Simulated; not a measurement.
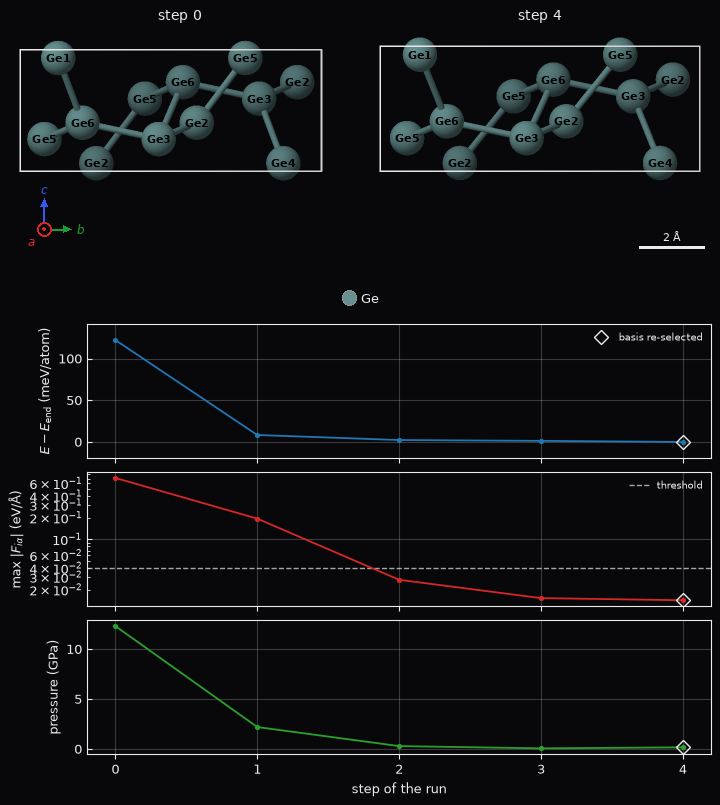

First and last geometry of a relaxation of solid Ge (a generated structure, set up in R-3m) (coarse preliminary run), with the history of the run. The picture is a ball-and-stick view of the conventional cell (3 times the calculation's cell), seen along the a axis. Lengths and directions refer to the drawn axes.

The calculation used DFT PBE, scalar-relativistic, plane waves, PAW. Set-up: plane-wave cutoff 420 eV; k-point mesh 6 × 6 × 6; occupations gaussian; smearing width 0.1 eV; no spin polarisation; cell and atoms relaxed; force threshold 0.04 eV/Å; at most 70 steps.

### Read the history and describe the run.

It converged. The largest moves relative to the cell, 0.034 Å, are those of Ge1, Ge2, Ge3, Ge4, Ge5 and Ge6. Ge3 goes along [−2 −1 0]. The volume changes by +15.9 %, with a = b 10.722 → 11.376 Å (+6.1 %), c 3.747 → 3.856 Å (+2.9 %). Among the contacts that change: Ge1–Ge6 2.493 → 2.639 Å, Ge1–Ge6 (another image) 2.308 → 2.449 Å, Ge1–Ge2 2.400 → 2.509 Å. Bond angles that change, for instance: Ge4–Ge3–Ge4 102.5° → 98.5°. The space group stays R-3m (No. 166). After 3 accepted moves (4 points after the start) the energy has fallen by 122 meV per atom. Largest force component: 0.72 eV/Å at the start, 0.014 eV/Å at the end. Pressure: 12.31 GPa at the start and 0.17 GPa at the end. The SCF was repeated once at an unchanged geometry on a basis and grid sized afresh for the cell, which shifted the energy by 1.3 meV per atom at most.

The PBE cell relaxation behind this (6 atoms in its input) took 75 s of wall time on one thread of Arm Neoverse V1, with a peak memory of 0.5 GiB. Launch command: `dft run input.yaml --threads 1 --pin off --max-ram 2560MiB --backend cpu --events-out ev --progress --plain --runs-dir out`. The host was shared, so the time is rough. The program was a development build.
